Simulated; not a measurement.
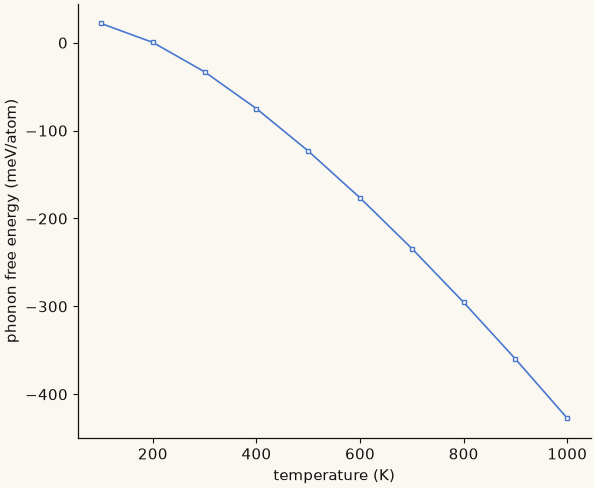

The picture above shows the phonon free energy against temperature for ScTe, space group P6_3/mmc (No. 194) (cell built by us, not taken from a database).

Starting cell:
```xyz
4
Lattice="4.0668 0.0000 0.0000 -2.0334 3.5220 0.0000 0.0000 0.0000 6.8704" Properties=species:S:1:pos:R:3 pbc="T T T"
Sc    0.0000    0.0000    0.0000
Sc    0.0000    0.0000    3.4352
Te    0.0000    2.3480    1.7176
Te    2.0334    1.1740    5.1528
```

Calculation: plane-wave density functional theory, PAW datasets, Gaussian smearing 0.15 eV: harmonic lattice thermodynamics at fixed volume from displacements in the supercell given; kB is Boltzmann's constant. Level: PBEsol, no spin polarisation.

- PAW set: soft_2
- wave cutoff: 420 eV
- symmetry use: detected
- k mesh of unit cell: 10×10×6
- supercell: (2, 2, 1)

From this curve and the settings, what does the calculation give for the phonon entropy and phonon heat capacity at the same points?

The phonon entropy rises from 1.596 kB/atom at temperature 100 K to 7.971 kB/atom at 1000 K. The phonon heat capacity rises from 2.078 kB/atom at temperature 100 K to 2.987 kB/atom at 1000 K.

```tsv
temperature (K)	phonon entropy (kB/atom)	phonon heat capacity (kB/atom)
100	1.596	2.078
200	3.288	2.710
300	4.422	2.864
400	5.255	2.922
500	5.910	2.950
600	6.450	2.965
700	6.907	2.974
800	7.305	2.980
900	7.656	2.984
1000	7.971	2.987
```

Keep in mind: a metal or a gap under 0.1 eV, low and unstable modes depend on mesh and smearing.

The PBEsol phonon run behind this took 3.7 min on 4 threads of Arm Neoverse V1, with a peak memory of 3.3 GiB. Launch command: `dft run input.yaml --threads 4 --pin off --max-ram 8192MiB --backend cpu --events-out ev --progress --plain --runs-dir out`. The host was shared with other jobs. The program was a development build.
